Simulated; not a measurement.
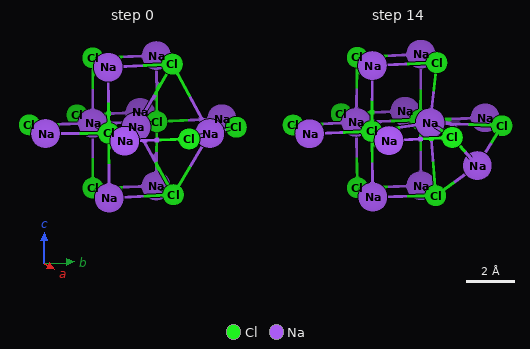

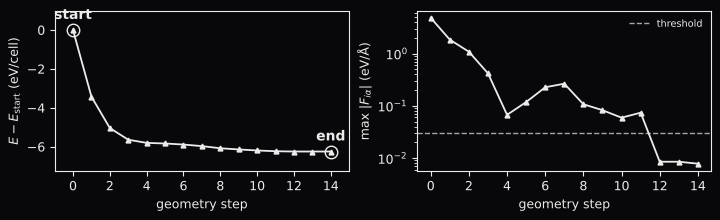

First and last geometry of a relaxation of a defect cell of composition Cl₃₂Na₃₃, with the history of the run. The picture is a ball-and-stick view of the atoms within 5.0 Å of the atom that moves most (axes of the cell of the calculation (origin shifted)), seen slightly off an axis.

These are results of an electronic-structure code, DFT, PBEsol, PAW, plane waves, not measurements. Settings: plane-wave cutoff 420 eV; k-point mesh 1 × 1 × 1; mesh shifted by (0.25, 0.25, 0.25); collinear spin; atoms relaxed in a fixed cell; force threshold 0.03 eV/Å; at most 80 steps.

Q: Did the run converge, and what did it change?

A: It converged. Over 14 geometry steps the energy falls by 6.247 eV per cell of the calculation. Largest force component: 4.8 eV/Å at the start, 0.0078 eV/Å at the end. A Na atom moves most: 1.47 Å along [3 3 1]. Largest moves by element: Na 1.47 Å, Cl 0.16 Å. The cell stays as it was. Among the contacts that change: Na–Na 2.132 → 3.668 Å, Cl–Na 3.398 → 4.714 Å, Cl–Na 4.326 → 3.108 Å, Cl–Na 4.264 → 3.108 Å. New near contacts form, among them: Cl–Na (4.26 → 3.11 Å), Cl–Na (4.33 → 3.11 Å). Bond angles that change, for instance: Cl–Na–Cl 171.2° → 99.8°, Cl–Na–Cl 171.8° → 109.2°, Na–Cl–Na 130.6° → 94.3°.

| step | E − E(0), meV/atom | largest force component, eV/Å |
| --- | --- | --- |
| 0 | 0.00 | 4.8152 |
| 1 | -52.68 | 1.8442 |
| 2 | -77.53 | 1.0822 |
| 3 | -86.77 | 0.4176 |
| 4 | -89.28 | 0.0671 |
| 5 | -89.75 | 0.1179 |
| 6 | -90.60 | 0.2263 |
| 7 | -91.83 | 0.2647 |
| 8 | -93.54 | 0.1071 |
| 9 | -94.47 | 0.0824 |
| 10 | -95.28 | 0.0592 |
| 11 | -95.88 | 0.0738 |
| 12 | -96.11 | 0.0085 |
| 13 | -96.11 | 0.0085 |
| 14 | -96.12 | 0.0078 |

Run time: the PBEsol relaxation behind this (65 atoms in its input) took 12 s on one NVIDIA GB200 GPU, with 8 threads of Arm Neoverse V2. The command was `dft run in.yaml --threads 8 --pin off --max-ram 118750MiB --runs-dir r --events-out ev --progress --plain --backend cuda --devices 0, --max-vram 170GiB`. The host was shared with other jobs. The program was a development build.
